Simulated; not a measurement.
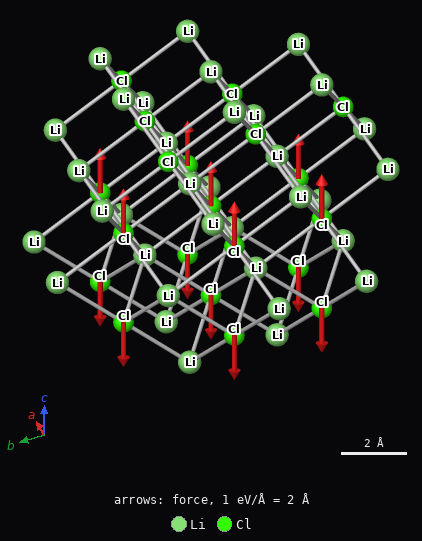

Starting geometry of a crystal of LiCl (a generated structure, set up in P6_3/mmc) with the computed forces as red arrows. A ball-and-stick model of the atoms within 5.8 Å of the atom that moves most (axes of the cell of the calculation), seen from a free direction.

Case: stacking ABCACB.

Level of theory: DFT PBE, scalar-relativistic, plane waves, PAW. Set-up: plane-wave cutoff 420 eV; k-point mesh 9 × 9 × 2; occupations gaussian; smearing width 0.02 eV; no spin polarisation; cell and atoms relaxed; force threshold 0.01 eV/Å; at most 45 steps.

Q: What follows when this structure is relaxed?

A: It isn't relaxed: the largest force vector, on Cl atoms, is 0.75 eV/Å. The atoms end up moving mostly along the starting forces (cosine between the two patterns 0.92). The energy falls by 17.9 meV per atom in 4 accepted moves (5 points after the start). Largest force component: 0.75 eV/Å at the start, 0.0025 eV/Å at the end. Pressure: 1.07 GPa at the start and −0.02 GPa at the end. The SCF was repeated once at an unchanged geometry on a basis and grid sized afresh for the cell, which shifted the energy by less than 0.05 meV per atom at most. The largest moves relative to the cell, 0.094 Å, are those of Cl atoms. Largest moves by element: Cl 0.094 Å, Li 0.048 Å. The drawn cell changes as follows: a = b 3.642 → 3.618 Å (−0.7 %), c 17.841 → 18.464 Å (+3.5 %); the volume changes by +2.1 %. Near-neighbour distances that change, for instance: Cl–Li 2.575 → 2.651 Å, Cl–Li 2.575 → 2.566 Å. Bond angles that change, for instance: Cl–Li–Cl 70.5° → 76.0°, Li–Cl–Li 90.0° → 86.1°, Cl–Li–Cl 90.0° → 86.1°. The space group stays P6_3/mmc (No. 194). Cost: 54 s on 1 thread of Intel(R) Xeon(R) Platinum 8375C CPU @ 2.90GHz (Ice Lake) (shared host), peak memory 0.55 GiB.
